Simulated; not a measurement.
Ni (P6_3/mmc, No. 194): the end point of a relaxation with the program, DFT, BLYP, plane waves (420 eV) with PAW, scalar-relativistic; the starting structure was generated, so it need not be a known form of this composition.

```yaml
crystal:
  lattice:
    - [2.52613, 0.00000, 0.00000]
    - [-1.26306, 2.18769, 0.00000]
    - [0.00000, 0.00000, 4.15636]
  atoms:
    - { symbol: Ni, position: [0.33333, 0.66667, 0.25000] }
    - { symbol: Ni, position: [0.66667, 0.33333, 0.75000] }
```

**What will a dark-field STEM-like image along [210] show? Simulated incoherent Z contrast: every atom adds Z^1.7 spread by a probe of 0.76 Å full width; channelling and multiple scattering are left out. The probe carries 15 % of its weight in a tail 2.5 times as wide. Shot noise and the speckle of an amorphous layer were added.**

The columns repeat on a rectangular net of 1.26 × 2.08 Å (plane group p2mm). All columns are alike (Ni). The shortest distance between visible columns is 1.26 Å in projection. Along the beam the structure repeats every 4.38 Å (by the cell; the image doesn't show it).

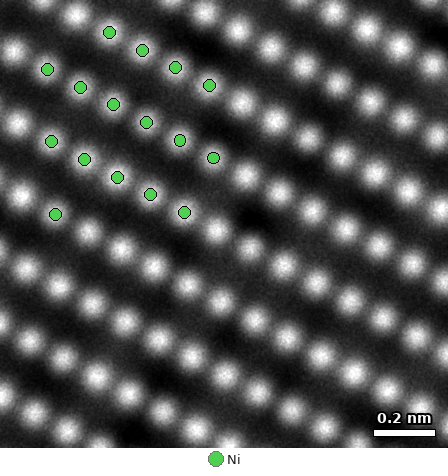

The simulated image, with the columns of the model marked in one corner.

Time and hardware: the BLYP relaxation behind this (2 atoms in its input) took 26 s on 2 threads of Intel Xeon Platinum 8488C (Sapphire Rapids). Launch command: `dft run input.yaml --threads 2 --pin off --max-ram 5120MiB --backend cpu --events-out ev --progress --plain --runs-dir out`. The host was shared, so the time is rough. The program was a development build.
